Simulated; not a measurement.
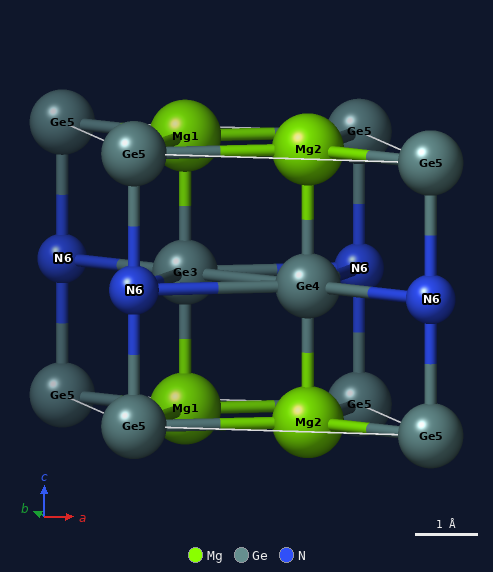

This is the input geometry for a relaxation of crystalline Mg2Ge3N (a generated structure, set up in P6/mmm) (coarse preliminary run). Style: ball-and-stick. Shown: the cell of the calculation, slightly off an axis.

Theory: DFT PBE, scalar-relativistic, plane waves, PAW.

Input
```yaml
crystal:
  lattice:
    - [5.03326136, 0.0, 0.0]
    - [-2.51663068, 4.3589322, 0.0]
    - [0.0, 0.0, 4.45591986]
  atoms:
    - { symbol: Mg, position: [0.33333333, 0.66666667, 0.0] }
    - { symbol: Mg, position: [0.66666667, 0.33333333, 0.0] }
    - { symbol: Ge, position: [0.33333333, 0.66666667, 0.5] }
    - { symbol: Ge, position: [0.66666667, 0.33333333, 0.5] }
    - { symbol: Ge, position: [0.0, 0.0, 0.0] }
    - { symbol: "N", position: [0.0, 0.0, 0.5] }
basis:
  ecutwfc: 420
kpoints:
  mp_grid: { grid: [6, 6, 4] }
hamiltonian:
  xc: pbe
scf:
  occupations: { method: gaussian, width: 0.1 }
  lower_state_search: "off"
output:
  forces: true
  stress: true
  eigenvalues: true
relax:
  adjacent_minimum: "off"
  f_tol: 0.04
  max_steps: 70
  cell: { stress_tol: 0.4 }
```

Run as
```bash
dft run input.yaml --threads 1 --pin off --max-ram 2560MiB --backend cpu --events-out ev --progress --plain --runs-dir out
```

What does the optimiser find from here?

After 7 accepted moves (9 points after the start) the energy has fallen by 371 meV per atom. All forces vanish by symmetry, so only the cell relaxes. The pressure goes from 15.37 to 0.00 GPa. At 2 points the geometry stayed and the basis and grid were re-selected for the new cell (energy shift of 15.3 meV per atom at most each time). No atom moves by more than 0.005 Å relative to the cell. The drawn cell changes as follows: a = b 5.033 → 4.751 Å (−5.6 %), c 4.456 → 5.467 Å (+22.7 %); the volume changes by +9.3 %. Some distances before and after: Mg1–Ge3 2.228 → 2.734 Å, Ge5–N6 2.228 → 2.734 Å, Mg1–Ge5 2.906 → 2.743 Å, Ge3–Ge4 2.906 → 2.743 Å. The space group stays P6/mmm (No. 191).

Final geometry:

```xyz
6
Lattice="4.7513 0.0000 0.0000 -2.3756 4.1147 0.0000 0.0000 0.0000 5.4670" Properties=species:S:1:pos:R:3 pbc="T T T"
Mg    0.0000    2.7432    5.4670
Mg    2.3756    1.3716    5.4670
Ge    0.0000    2.7432    2.7335
Ge    2.3756    1.3716    2.7335
Ge    0.0000    0.0000    5.4670
N     0.0000    0.0000    2.7335
```

The end point in the same view:

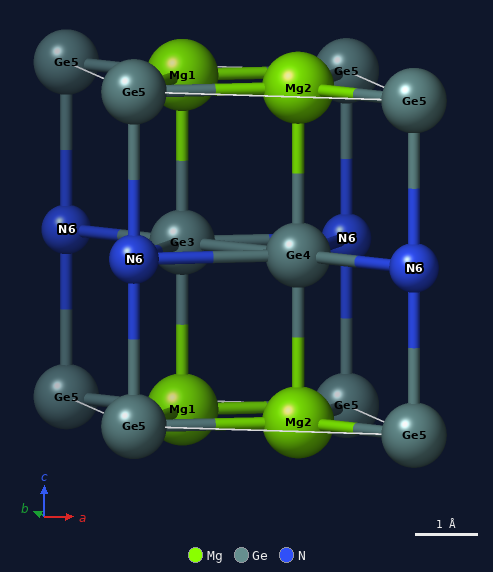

Limits of the set-up: without a dispersion correction the spacing of layers or molecules that only dispersion holds together is unreliable.

Time and hardware: the PBE cell relaxation behind this (6 atoms in its input) took 2.1 min (wall time) on one thread of Intel Xeon at 2.5 GHz (Skylake/Cascade Lake), with a peak memory of 0.43 GiB. The host was shared, so the time is rough. The program was a development build.
